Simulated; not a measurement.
**What a change does: single-point calculation on Ir**

System: Ir (1 atom in the cell).
Method of run 1: DFT PBE, spin-orbit coupling, plane waves, PAW.

Text and figures count atoms from 1; the logs count them from 0 in places.

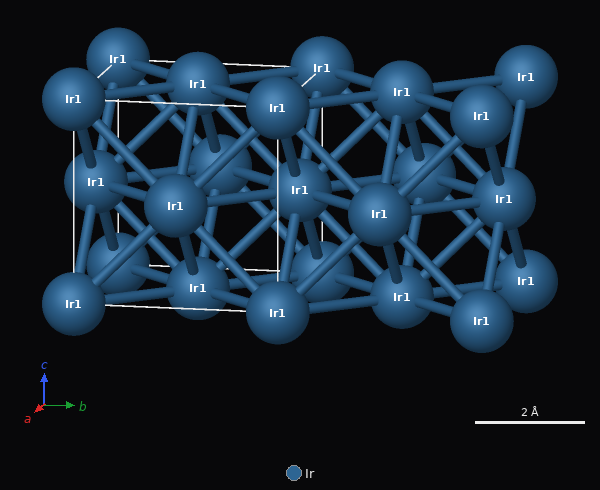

The structure as given in the input (ball-and-stick view of the cell 4 times as large as that of the calculation, set on its symmetry axes, repeated 1 × 2 × 1, seen slightly off an axis; atoms are numbered from 1 in the order of the input). An atom can appear more than once, as a periodic image. Near neighbours in the periodic cell (some may lie outside the picture): Ir has 12 Ir at 2.72 Å.

The input, run 1:
```yaml
crystal:
  lattice:
    - [0.0, 1.9200010851, 1.9200010851]
    - [1.9200010851, 0.0, 1.9200010851]
    - [1.9200010851, 1.9200010851, 0.0]
  atoms:
    - { symbol: Ir, position: [0.0, 0.0, 0.0] }
basis:
  ecutwfc: 420
  ecutrho_ratio: 4
kpoints:
  mp_grid: { grid: [12, 12, 12] }
hamiltonian:
  xc: pbe
scf:
  occupations: { method: gaussian, width: 0.05 }
output:
  forces: true
  stress: true
  eigenvalues: true
  populations: true
  states_by_energy: { minimum_broadening: 0.05 }
magnetization:
  noncollinear: true
  spin_orbit: true
```

Command:
```bash
dft run input.yaml --threads 4 --pin off --max-ram 9216MiB --backend cpu --events-out ev --progress --plain --runs-dir out
```

Hardware: 4 threads of Intel Xeon @ 2.50GHz (Skylake/Cascade Lake), 12 GiB of memory available, shared host.

Output, shortened to warnings, some set-up lines, iterations and results (run 1):
```
Basis set: ecut = 420 eV, 283 PW (Γ), exchange–correlation on 40×40×40 points (8 copies of the dense FFT grid, shifted against one another)
Symmetry: 48 space group operations + 48 with time reversal
k-points: 72 of 1728
Initial density: superposition of atomic densities (chi_scale 0.1, normalization cell)
[...]
SCF iter   1: F=—  HF=-11967.261944 eV  |F-HF|=—  |Δ(HF+E_count)|=         —  Δρ=4.82e-2  dr2=2.34e-1  dr2_m=0.00e0 (ungated)  ethr=3.10e-3  |M|=0.00e0 ∫|m|=0.00e0 μB  …
SCF iter   2: F=—  HF=-11967.198621 eV  |F-HF|=—  |Δ(HF+E_count)|=   6.33e-2  Δρ=2.61e-2  dr2=4.57e-2  dr2_m=0.00e0 (ungated)  ethr=1.37e-3  |M|=0.00e0 ∫|m|=0.00e0 μB  …
SCF iter   3: F=—  HF=-11967.186148 eV  |F-HF|=—  |Δ(HF+E_count)|=   1.25e-2  Δρ=9.18e-3  dr2=2.56e-3  dr2_m=0.00e0 (ungated)  ethr=2.69e-4  |M|=0.00e0 ∫|m|=0.00e0 μB  …
SCF iter   4: F=—  HF=-11967.185625 eV  |F-HF|=—  |Δ(HF+E_count)|=   5.23e-4  Δρ=4.22e-4  dr2=2.01e-5  dr2_m=0.00e0 (ungated)  ethr=1.51e-5  |M|=0.00e0 ∫|m|=0.00e0 μB  …
SCF iter   5: F=—  HF=-11967.185619 eV  |F-HF|=—  |Δ(HF+E_count)|=   6.46e-6  Δρ=7.66e-5  dr2=2.42e-7  dr2_m=0.00e0 (ungated)  ethr=1.18e-7  |M|=0.00e0 ∫|m|=0.00e0 μB  …
SCF iter   6: F=-11967.185619 eV  HF=-11967.185619 eV  |F-HF|=2.24e-10  |Δ(HF+E_count)|=   5.23e-8  Δρ=5.69e-6  dr2=1.37e-9  dr2_m=0.00e0 (ungated)  ethr=5.88e-10  |M|=0.00e0 …
SCF 1 converged in 6 iterations: F = -11967.185619 eV  dr2 = 1.37e-9
NSCF: frozen V_eff on 8 k-points
SCF converged after 6 iterations
Magnetization: |M| = 0.0000 μB,  M = (+0.0000, +0.0000, +0.0000) μB
Absolute magnetization: 0.0000 μB (∫|m|)
  site 0: m = (+0.0000, +0.0000, +0.0000) μB, |m| = 0.0000 μB  (R = 1.12 Å)
Free energy (F): -11967.185619 eV
Harris-Foulkes:  -11967.185619 eV  (|F-HF|=2.24e-10)
Internal energy: -11967.184422 eV  (E = F + TS)
E sigma→0 (E₀):  -11967.185021 eV
Entropy (-TS):   -0.001197 eV (-1.197 meV/atom)
Fermi energy:    26.015409 eV
--- Per-component energies (eV) ---
  E_band       = -87.164318
  E_kinetic    = 622.758588
  E_local      = -1061.217960  (includes V_loc(G=0)·N_el)
  E_nonlocal   = 64.372530
  E_hartree    = 408.116739
  E_xc         = -268.061510
  E_vxc        = -300.347584  (∫ρ·V_xc dr)
  E_paw        = -9248.793302  (= ΣΔE_a)
  E_vpaw       = -228.963651  (= ΣTr[D̂ρ^β])
  E_aug_tail   = 0.000060  (compensation charges beyond the density's cutoff)
  E_ewald      = -2484.359567
  E_smearing   = -0.001197  (= −TS)
  E_closure    = 0.000000  (closes the sum)
  Σ components = -11967.185619   (vs F -11967.185619, Δ=0.00e0)
--- Forces (eV/Å), atoms counted from 1 ---
  atom   1  Ir    -0.00000000    -0.00000000    -0.00000000
  max |Σ_I F_I| component: 6.05e-30 eV/Å
--- Stress (GPa, compression-positive) ---
        8.990184       0.000000       0.000000
       -0.000000       8.990184       0.000000
        0.000000      -0.000000       8.990184
  P = ⅓ Tr σ = 8.9902 GPa (89.902 kbar)
--- Löwdin populations: 1 site ---
  site symbol       q [e]
     0     Ir     16.7892
  spilling = 0.012400 (of n_electrons = 17.000000)
```

The input of run 2 differs as follows (lines with − go, lines with + come):
```diff
+  hubbard: { sites: [{ species: Ir, l: d, u_eff: 5.0 }], double_counting: fll }
-  eigenvalues: true
-  populations: true
-  states_by_energy: { minimum_broadening: 0.05 }
```

Predict how the results change.

The total energies belong to different models, so their difference says nothing on which is more stable or more accurate. The pressure goes from 8.99 to 10.01 GPa. The SCF takes 8 iterations against 6. On the same kind of shared host run 2 took about 0.0076 times as long.

Output, shortened to warnings, some set-up lines, iterations and results (run 2):
```
Basis set: ecut = 420 eV, 283 PW (Γ), exchange–correlation on 40×40×40 points (8 copies of the dense FFT grid, shifted against one another)
Symmetry: 48 space group operations + 48 with time reversal
k-points: 72 of 1728
Initial density: superposition of atomic densities (chi_scale 0.1, normalization cell)
[...]
SCF iter   1: F=—  HF=-11962.839670 eV  |F-HF|=—  |Δ(HF+E_count)|=         —  Δρ=3.73e-2  dr2=1.15e-1  dr2_m=0.00e0 (ungated)  ethr=6.72e-4  |M|=0.00e0 ∫|m|=0.00e0 μB  …
SCF iter   2: F=—  HF=-11962.954862 eV  |F-HF|=—  |Δ(HF+E_count)|=   1.15e-1  Δρ=2.33e-2  dr2=2.16e-2  dr2_m=0.00e0 (ungated)  ethr=6.72e-4  |M|=0.00e0 ∫|m|=0.00e0 μB  …
SCF iter   3: F=—  HF=-11963.128319 eV  |F-HF|=—  |Δ(HF+E_count)|=   1.73e-1  Δρ=9.31e-3  dr2=3.25e-3  dr2_m=0.00e0 (ungated)  ethr=1.27e-4  |M|=0.00e0 ∫|m|=0.00e0 μB  …
SCF iter   4: F=—  HF=-11963.142028 eV  |F-HF|=—  |Δ(HF+E_count)|=   1.37e-2  Δρ=2.94e-3  dr2=2.71e-4  dr2_m=0.00e0 (ungated)  ethr=1.91e-5  |M|=0.00e0 ∫|m|=0.00e0 μB  …
SCF iter   5: F=—  HF=-11963.143258 eV  |F-HF|=—  |Δ(HF+E_count)|=   1.23e-3  Δρ=5.38e-4  dr2=1.30e-5  dr2_m=0.00e0 (ungated)  ethr=1.59e-6  |M|=0.00e0 ∫|m|=0.00e0 μB  …
SCF iter   6: F=—  HF=-11963.143308 eV  |F-HF|=—  |Δ(HF+E_count)|=   4.99e-5  Δρ=2.01e-4  dr2=1.92e-6  dr2_m=0.00e0 (ungated)  ethr=7.66e-8  |M|=0.00e0 ∫|m|=0.00e0 μB  …
SCF iter   7: F=—  HF=-11963.143314 eV  |F-HF|=—  |Δ(HF+E_count)|=   6.17e-6  Δρ=4.50e-5  dr2=1.30e-7  dr2_m=0.00e0 (ungated)  ethr=1.13e-8  |M|=0.00e0 ∫|m|=0.00e0 μB  …
SCF iter   8: F=-11963.143315 eV  HF=-11963.143315 eV  |F-HF|=1.03e-8  |Δ(HF+E_count)|=   6.05e-7  Δρ=6.03e-6  dr2=2.39e-9  dr2_m=0.00e0 (ungated)  ethr=5.88e-10  |M|=0.00e0 …
SCF 1 converged in 8 iterations: F = -11963.143315 eV  dr2 = 2.39e-9
SCF converged after 8 iterations
Magnetization: |M| = 0.0000 μB,  M = (+0.0000, +0.0000, +0.0000) μB
Absolute magnetization: 0.0000 μB (∫|m|)
  site 0: m = (+0.0000, +0.0000, +0.0000) μB, |m| = 0.0000 μB  (R = 1.12 Å)
Free energy (F): -11963.143315 eV
Harris-Foulkes:  -11963.143315 eV  (|F-HF|=1.03e-8)
Internal energy: -11963.142772 eV  (E = F + TS)
E sigma→0 (E₀):  -11963.143044 eV
Entropy (-TS):   -0.000542 eV (-0.542 meV/atom)
Fermi energy:    24.844888 eV
--- Per-component energies (eV) ---
  E_band       = -94.847587
  E_kinetic    = 625.465706
  E_local      = -1068.422574  (includes V_loc(G=0)·N_el)
  E_nonlocal   = 65.428585
  E_hartree    = 412.642228
  E_xc         = -268.287807
  E_vxc        = -300.621784  (∫ρ·V_xc dr)
  E_hubbard    = 3.894222  (on-site DFT+U / exact-exchange correction)
  E_vhub       = -12.071360  (the Hubbard potential's part of the band-sum identity)
  E_paw        = -9249.503626  (= ΣΔE_a)
  E_vpaw       = -229.909114  (= ΣTr[D̂ρ^β])
  E_aug_tail   = 0.000061  (compensation charges beyond the density's cutoff)
  E_ewald      = -2484.359567
  E_smearing   = -0.000542  (= −TS)
  E_closure    = 0.000000  (closes the sum)
  Σ components = -11963.143315   (vs F -11963.143315, Δ=0.00e0)
--- Hubbard shell moments (per corrected site; Tr N, ν in electrons; μ in μ_B) ---
  shell 0: Tr N=7.9439  μ_S=(+0.0000, +0.0000, -0.0000)  μ_L=(+0.0000, +0.0000, -0.0000)  μ=(+0.0000, +0.0000, -0.0000)  ν=0.1427 (axis n/a)
--- Forces (eV/Å), atoms counted from 1 ---
  atom   1  Ir     0.00000000     0.00000000     0.00000000
  max |Σ_I F_I| component: 2.28e-25 eV/Å
--- Stress (GPa, compression-positive) ---
       10.008245       0.000000       0.000000
       -0.000000      10.008245      -0.000000
       -0.000000       0.000000      10.008245
  P = ⅓ Tr σ = 10.0082 GPa (100.082 kbar)
Occupation matrices written to [file]
```

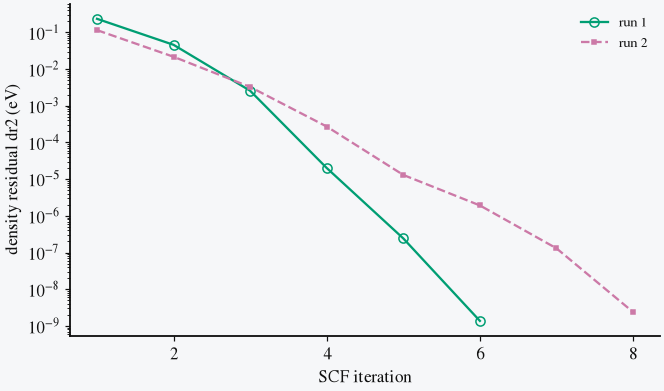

Convergence of the two runs: density residual dr2 against the SCF iteration. Run 1 takes 6 iterations in all, and run 2 takes 8.

The two runs side by side:

```csv
quantity,run 1,run 2
outcome,converged,converged
free energy per atom (eV),−11967.1856,−11963.1433
"energy per atom, smearing taken to zero (eV)",−11967.1850,−11963.1430
gap on the mesh (eV),0.00,–
net moment of the cell (μB),0.00,0.00
absolute moment of the cell (μB),0.00,0.00
pressure (GPa),8.99,10.01
largest force (eV/Å),0.000,0.000
SCF iterations,6,8
irreducible k-points,72,72
plane waves at Γ,283,283
wall time (shared host),11 min,5.1 s
```

For run 1: The cell is under a pressure of 9.0 GPa at this level, so it is not at its volume of zero pressure. For run 2: The cell is under a pressure of 10.0 GPa at this level, so it is not at its volume of zero pressure.
